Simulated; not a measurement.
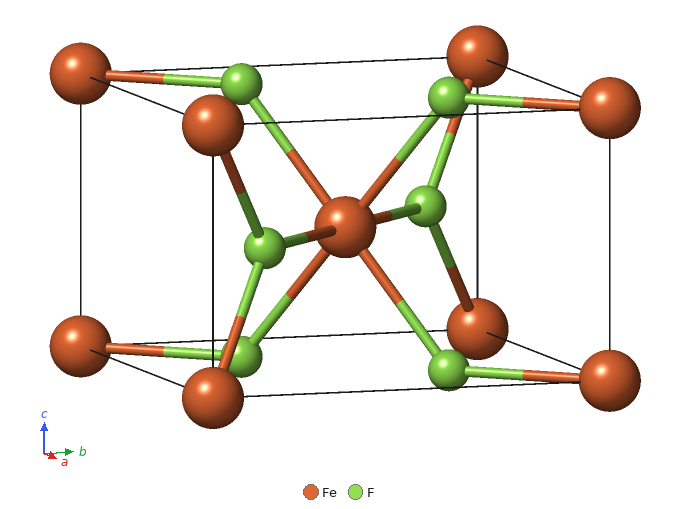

Shown here is a ball-and-stick view of the crystal, taken slightly off an axis. The wireframe shows the simulation cell.

```xyz
6
Lattice="5.0050 0.0000 0.0000 0.0000 5.0050 0.0000 0.0000 0.0000 3.2901" Properties=species:S:1:pos:R:3 pbc="T T T"
Fe    0.0000    0.0000    0.0000
Fe    2.5025    2.5025    1.6450
F     1.5215    1.5215    0.0000
F     3.4835    3.4835    0.0000
F     4.0240    0.9810    1.6450
F     0.9810    4.0240    1.6450
```

Setup: DFT, PAW plane waves, r2SCAN; plane waves to 500 eV, k-grid 5×5×7, Fermi-Dirac smearing of 0.1 eV, collinear spins. The state is antiferromagnetic. The pressure of the cell is -10 GPa.

State the Bader charges by element.

Answer. Fe +1.59 e; F -0.80 e.

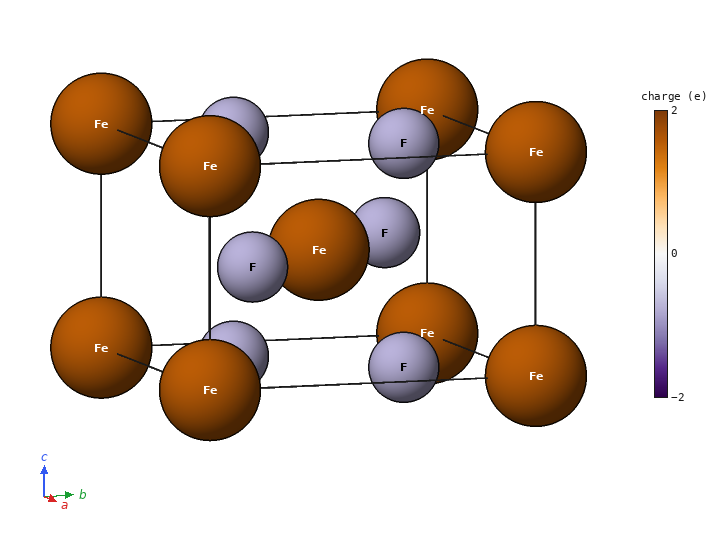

The atoms coloured by those charges.

The model is a generated cell, made by putting these elements into a known structure type (the compound may or may not exist in this form); its atoms and cell weren't optimised. It was the input of a calculation with the program.

At this level of theory the cell isn't at rest (stretched, at -10 GPa), so its distances can differ from those at equilibrium, the more so the softer the solid, and its magnetic state may change on relaxation.

Run time: the run behind this (6 atoms in its input) took 1.8 min on one thread (processor not recorded). The program was a development build.
